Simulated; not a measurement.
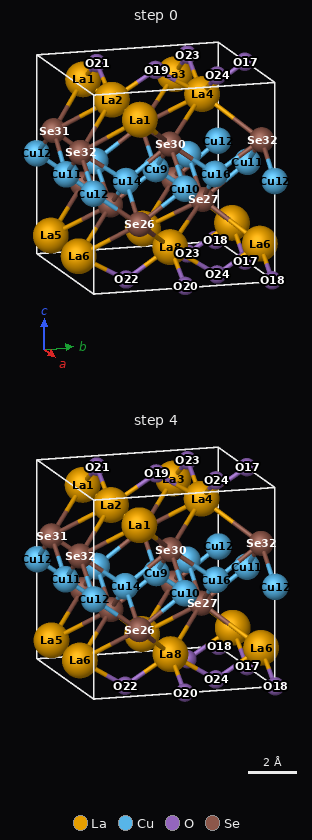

The structure of a crystal of LaCuSeO (a generated structure, set up in P1) before (top) and after (bottom) a relaxation, at one scale.

Style: ball-and-stick. Shown: the cell of the calculation, slightly off an axis.

The calculation used an electronic-structure code, DFT PBEsol, scalar-relativistic, plane waves, PAW. Set-up: plane-wave cutoff 420 eV; k-point mesh 2 × 2 × 2; occupations gaussian; smearing width 0.02 eV; mesh shifted by (0.5, 0.5, 0.5); no spin polarisation; atoms relaxed in a fixed cell; force threshold 0.03 eV/Å; at most 25 steps.

**Describe what moved and what it gained.**

The energy falls by 0.610 eV per cell of the calculation in 3 accepted moves (4 points after the start). Largest force component: 1.2 eV/Å at the start, 0.0034 eV/Å at the end. 1 step only repeated the SCF at the same geometry. An O atom moves most: 0.14 Å along [0 3 −1]. Largest moves by element: O 0.14 Å, Cu 0.10 Å, Se 0.09 Å, La 0.09 Å. The cell stays as it was. Some distances before and after: Cu–Se 2.632 → 2.478 Å, La–O 2.500 → 2.356 Å, La–Se 3.147 → 3.277 Å, La–O 2.478 → 2.356 Å. Among the angles between lasting bonds that change: La–O–La 111.4° → 117.0°, Se–Cu–Se 105.5° → 110.0°, Se–Cu–Se 114.4° → 110.0°. The space group (tolerance 0.01 Å) goes from P1 (No. 1) to P4/nmm (No. 129). Cost: 88 s on 8 threads of Arm Neoverse V2, on a shared host, peak memory 2.9 GiB.
